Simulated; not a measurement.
Given this structure, the geometry relaxed with DFT, PBE, plane waves (420 eV) with PAW, scalar-relativistic; the starting structure was generated, so it need not be a known form of this composition, written in its standard cell:

```
Ir
1.0
     4.37961    0.00000    0.00000
    -2.18980    3.79285    0.00000
     0.00000    0.00000    2.70451
Ir
3
Cartesian
  0.0000 0.0000 0.0000
  0.0000 2.5286 1.3523
  2.1898 1.2643 1.3523
```

**What does the kinematic electron diffraction pattern along [100] look like at 200 kV (B = 0.5 Å²)?**

The spots form a rectangular net whose two shortest vectors correspond to d = 3.79 Å and 2.70 Å, 90.0° apart. They are 0 1 0 (itself too weak to see) and 0 0 1. The pattern has symmetry 2mm. Reflections such as 0 1 0, 0 2 0, 0 1 -2 are allowed by the space group alone, but for these atoms absent or too weak to see.

Strongest reflections with d > 0.86 Å, one of each family (|F|² from tabulated Gaussian fits of the electron scattering factors, times a small damping for the curvature of the Ewald sphere):

```csv
hkl,d (Å),I (strongest = 100)
0 1 1,2.202,100
0 0 2,1.352,86
0 3 0,1.264,74
0 2 1,1.553,52
0 0 1,2.705,34
0 3 2,0.924,31
```

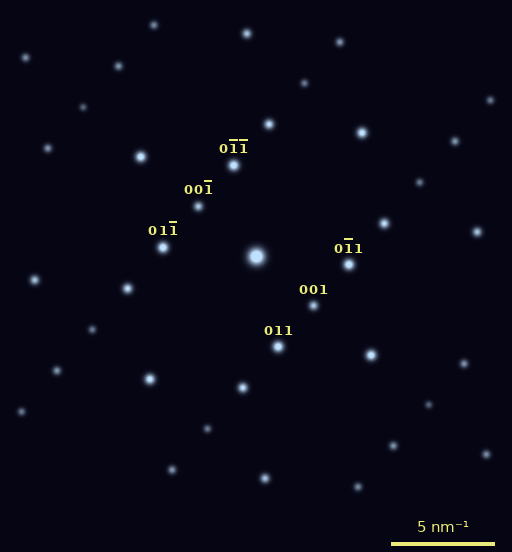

Calculated pattern, seen from the source side with [100] pointing towards the source.

Run time: the PBE relaxation behind this (3 atoms in its input) took 41 s (wall time) on one thread of Intel Xeon Platinum 8259CL (Skylake/Cascade Lake). The command was `dft run input.yaml --threads 1 --pin off --max-ram 3584MiB --backend cpu --events-out ev --progress --plain --runs-dir out`. The host was shared with other jobs. The program was a development build.
